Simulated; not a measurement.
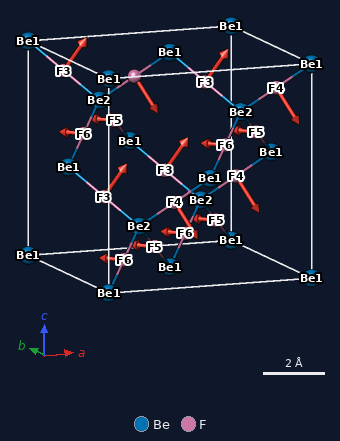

One vibrational mode of solid BeF2 (a generated structure) at the zone centre. The red arrows are the displacements of the atoms (eigenvector over the root of the mass), of arbitrary overall length and sign. The picture is a ball-and-stick view of the conventional cell (4 times the calculation's cell), seen slightly off an axis. Lengths and directions refer to the drawn axes.

The calculation used an electronic-structure code, DFT PBE, scalar-relativistic, plane waves, PAW.

Input file:
```yaml
crystal:
  lattice:
    - [0.0, 3.6002188172, 3.6002188172]
    - [3.6002188172, 0.0, 3.6002188172]
    - [3.6002188172, 3.6002188172, 0.0]
  atoms:
    - { symbol: Be, position: [0.0, 0.0, 0.0] }
    - { symbol: Be, position: [0.25, 0.25, 0.25] }
    - { symbol: F, position: [0.625, 0.125, 0.125] }
    - { symbol: F, position: [0.125, 0.625, 0.125] }
    - { symbol: F, position: [0.125, 0.125, 0.625] }
    - { symbol: F, position: [0.125, 0.125, 0.125] }
basis:
  ecutwfc: 420
kpoints:
  mp_grid: { grid: [6, 6, 6] }
hamiltonian:
  xc: pbe
scf:
  occupations: { method: fixed }
output:
  eigenvalues: true
phonons:
  method: dfpt
  dielectric: true
  rigid_motions: translations
  eigenvectors: true
  qmesh: [2, 2, 2]
  temperatures: { t_max: 1000, t_step: 100 }
  qpath:
    path:
      - [[0.0, 0.0, 0.0], [0.5, 0.0, 0.5], [0.625, 0.25, 0.625]]
      - [[0.375, 0.375, 0.75], [0.0, 0.0, 0.0], [0.5, 0.5, 0.5], [0.5, 0.25, 0.75], [0.5, 0.0, 0.5]]
    npoints: 8
```

Run as
```bash
dft run input.yaml --threads 1 --pin off --max-ram 2560MiB --backend cpu --events-out ev --progress --plain --runs-dir out
```

Frequencies are those without the non-analytic (LO–TO) term.

Question: What mode is this, and where does it lie in the spectrum?

Answer: This is the T₂u mode (triply degenerate; one member of the set is drawn) at 59i cm⁻¹, the lowest optical level, silent by symmetry (neither infrared- nor Raman-active). The Be atoms stay at rest; atoms of one kind move against one another, with no net shift of their sublattice; the Be–F bond lengths don't change to first order, so for these it is a bending, tilting or sliding motion. The frequency is imaginary, so the structure is unstable against this distortion. Freezing in the drawn pattern lowers the space group from Fd-3m to Ima2 (No. 46).

Cost: the PBE phonon run behind this took 3.1 min of wall time on one thread of Arm Neoverse V1, with a peak memory of 0.83 GiB. The host was shared with other jobs. The program was a development build.
